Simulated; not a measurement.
The compound is GaP (space group P6_3mc, No. 186), taken as coordinates from a relaxation with DFT, PBE, plane waves, PAW; the starting structure was generated, so it need not be a known form of this composition.

```yaml
crystal:
  lattice:
    - [3.88162, 0.00000, 0.00000]
    - [-1.94081, 3.36158, 0.00000]
    - [0.00000, 0.00000, 6.39498]
  atoms:
    - { symbol: Ga, position: [0.33333, 0.66667, 0.00046] }
    - { symbol: Ga, position: [0.66667, 0.33333, 0.50046] }
    - { symbol: P, position: [0.33333, 0.66667, 0.37454] }
    - { symbol: P, position: [0.66667, 0.33333, 0.87454] }
```

Bonds are taken as Ga–P below 2.7 Å; no other contact counts. Simplification: prune 0- and 1-connected atoms, fold 2-connected ones into links.

What net does this leave?

The result is a uninodal 4-connected, three-periodic net: Ga and P are 4-connected nodes. It is the lon net, known from lonsdaleite, wurtzite and tridymite. It is a single net, without interpenetration.

```json
{"node": "Ga and P", "links": "4", "point symbol": "6^6", "coordination sequence": "4 12 25 44 67 96 130 170 214 264"}
```

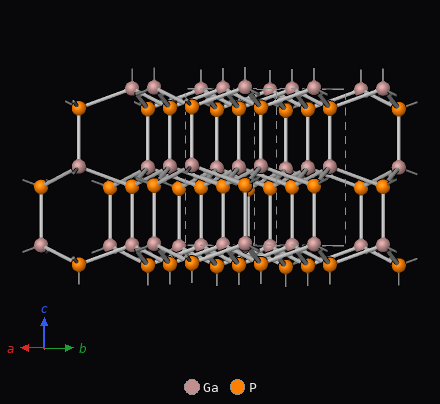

Nodes are coloured by element. Edges to nodes outside the piece are drawn as stubs.

Time and hardware: the PBE relaxation behind this (4 atoms in its input) needed 33 s of wall time on 2 threads (processor not recorded). Launch command: `dft run input.yaml --threads 2 --pin off --max-ram 2211MiB --backend cpu --events-out ev --progress --plain --runs-dir out`. The program was a development build.
